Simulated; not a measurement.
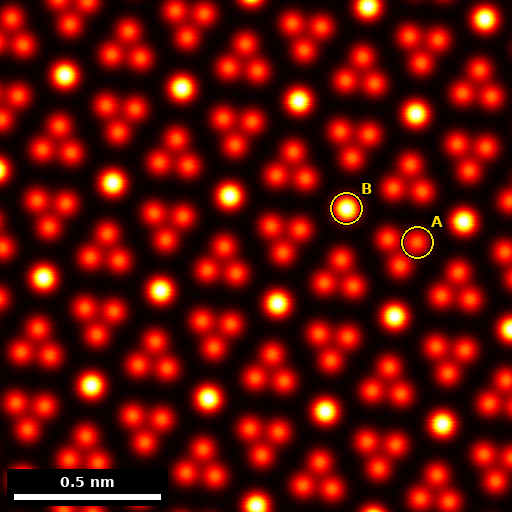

Dark-field STEM-like image of Ru (Pm-3n, No. 223) along [111]. Simulated incoherent Z contrast: every atom adds Z^1.7 spread by a probe of 0.67 Å full width; channelling and multiple scattering are left out. The probe carries 15 % of its weight in a tail 2.5 times as wide. A slight drift was added. Model: a calculation's starting geometry; the starting structure was generated, so it need not be a known form of this composition.

```cif
data_structure
_symmetry_space_group_name_H-M 'P 1'
_symmetry_Int_Tables_number 1
_cell_length_a 4.9234
_cell_length_b 4.9234
_cell_length_c 4.9234
_cell_angle_alpha 90.000
_cell_angle_beta 90.000
_cell_angle_gamma 90.000
_cell_volume 119.34
loop_
_atom_site_label
_atom_site_type_symbol
_atom_site_fract_x
_atom_site_fract_y
_atom_site_fract_z
_atom_site_occupancy
Ru1 Ru 0.00000 0.00000 0.00000 1
Ru2 Ru 0.50000 0.50000 0.50000 1
Ru3 Ru 0.25000 0.00000 0.50000 1
Ru4 Ru 0.75000 0.00000 0.50000 1
Ru5 Ru 0.50000 0.25000 0.00000 1
Ru6 Ru 0.50000 0.75000 0.00000 1
Ru7 Ru 0.00000 0.50000 0.25000 1
Ru8 Ru 0.00000 0.50000 0.75000 1
```

Q: Assign the marked columns.

A: Ru (1 Ru per 8.53 Å along the beam; about 50 % of the brightest peak). B: Ru (2 Ru per 8.53 Å along the beam; the brightest kind). Brightness is counted from the darkest point of the image.

The run behind this (8 atoms in its input) took 2 s of wall time on 4 threads of Arm Neoverse V2, with a peak memory of 0.54 GiB. Launch command: `dft run input.yaml --threads 4 --pin off --max-ram 8192MiB --backend cpu --events-out ev --progress --plain --runs-dir out`. The host was shared, and the program was a development build.
